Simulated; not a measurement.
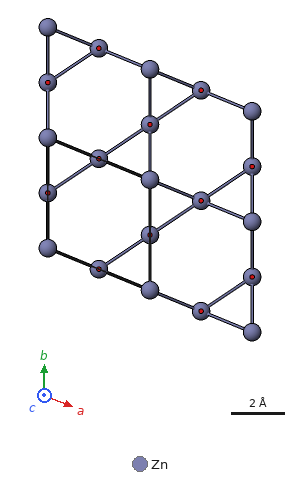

This is a relaxation of a crystal of Zn (built on the K_65 type) (coarse preliminary run). The starting structure is drawn; red arrows show the displacements (the part carried along by the change of the cell is left out), 5 times their true length.

A ball-and-stick model of the cell of the calculation, repeated 2 × 2 × 1 with one cell outlined, seen along the c axis.

Case: K type (Cmmm, No. 65).

Level of theory: DFT PBE, scalar-relativistic, plane waves, PAW.

Input file:
```yaml
crystal:
  lattice:
    - [2.3548518217, -3.5147801846, 0.0]
    - [2.3548518217, 3.5147801846, 0.0]
    - [0.0, 0.0, 5.3237085092]
  atoms:
    - { symbol: Zn, position: [0.5, 0.0, 0.25] }
    - { symbol: Zn, position: [0.0, 0.5, 0.75] }
    - { symbol: Zn, position: [0.0, 0.5, 0.25] }
    - { symbol: Zn, position: [0.5, 0.0, 0.75] }
    - { symbol: Zn, position: [0.0, 0.0, 0.0] }
basis:
  ecutwfc: 420
kpoints:
  mp_grid: { grid: [4, 4, 4] }
hamiltonian:
  xc: pbe
scf:
  occupations: { method: gaussian, width: 0.1 }
  lower_state_search: "off"
output:
  forces: true
  stress: true
  eigenvalues: true
relax:
  adjacent_minimum: "off"
  f_tol: 0.04
  max_steps: 70
  cell: { stress_tol: 0.4 }
```

Describe the change and its energy.

The largest moves relative to the cell, 0.22 Å, are those of Zn1, Zn2, Zn3 and Zn4. Zn1 goes along +c. Cell: a = b 4.231 → 3.877 Å (−8.4 %), c 5.324 → 6.004 Å (+12.8 %), γ 112.4° → 94.0°. Volume +2.1 %. Some distances before and after: Zn1–Zn3 3.515 → 2.836 Å, Zn1–Zn3 (another image) 2.355 → 2.643 Å, Zn1–Zn4 2.662 → 2.559 Å, Zn1–Zn5 2.499 → 2.593 Å. Among the angles between lasting bonds that change: Zn5–Zn1–Zn5 115.6° → 96.7°, Zn4–Zn1–Zn5 122.2° → 131.6°, Zn3–Zn1–Zn5 61.9° → 59.4°. The space group stays Cmmm (No. 65). After 8 accepted moves (10 points after the start) the energy has fallen by 208 meV per atom. The largest force component goes from 0.94 to 0.0064 eV/Å. The pressure goes from 8.91 to −0.18 GPa. At 2 points the geometry stayed and the basis and grid were re-selected for the new cell (energy shift of 3.1 meV per atom at most each time).

Limits of the set-up: the k-point mesh may be coarse for a cell with partly filled bands.

Time and hardware: the PBE cell relaxation behind this (5 atoms in its input) took 56 s of wall time on one thread (processor not recorded). The program was a development build.
